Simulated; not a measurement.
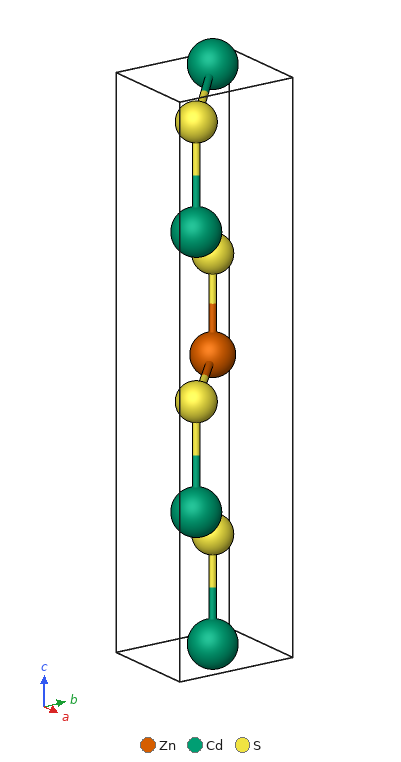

Crystal structure, ball-and-stick style, seen slightly off an axis. The outline marks the conventional unit cell. Cell: a = 4.10 Å, b = 4.10 Å, c = 13.48 Å, α = 90.00°, β = 90.00°, γ = 120.00°.

The model was built from a structure type filled with these elements by a generator (whether the compound takes this form wasn't checked). Earlier steps of the study may have refined or changed the cell and positions. It was the input of a calculation with the program.

Q: Caption:

A: Formula: ZnCd3S4. The symmetry is that of P3m1 (No. 156), on a primitive hexagonal lattice. Cell content 1 Zn, 3 Cd, 4 S; Z = 1. The coordination shell of Zn holds four S in a tetrahedral arrangement at about 2.4 to 2.5 Å. Each Cd atom is coordinated by four S in a tetrahedral arrangement at about 2.5 Å. With all contacts inside bonding distance counted, the coordination numbers are S 4. The bonds build a three-dimensional framework.

Computational set-up: DFT PBE, scalar-relativistic, plane waves, PAW, an energy cutoff of 420 eV, k-points on a 12×12×2 grid, Gaussian smearing of 0.02 eV, no spin polarisation.

Q: Is it conducting or gapped at this level?

A: A semiconductor at this level, with a gap of 1.19 eV, direct.

Q: Give the Bader charge of each element.

A: Zn +0.90 e; Cd +0.86 e; S -0.89 to -0.86 e.

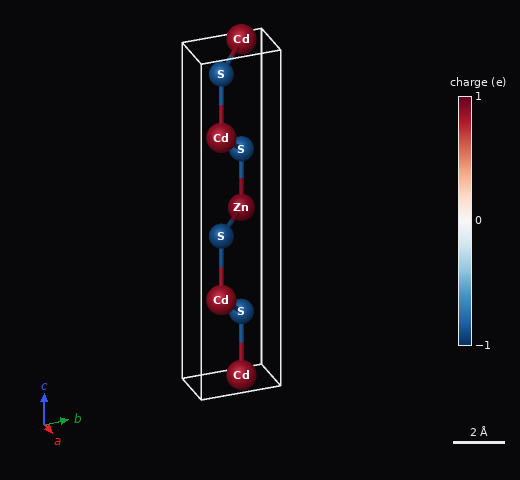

The atoms coloured by those charges. The run's cell of 8 atoms is drawn.

Q: Can this geometry be taken as optimised?

A: Yes. All forces vanish to within 0.01 eV/Å. The pressure is 0.0 GPa, close to zero.

Timing: the PBE single point behind this (8 atoms in its input) needed 6 min of wall time on one thread of Intel Xeon Platinum 8259CL (Skylake/Cascade Lake), with a peak memory of 1.2 GiB. Command: `dft run input.yaml --threads 1 --pin off --max-ram 2560MiB --backend cpu --events-out ev --progress --plain --runs-dir out`. The host was shared, so the time is rough. The program was a development build.
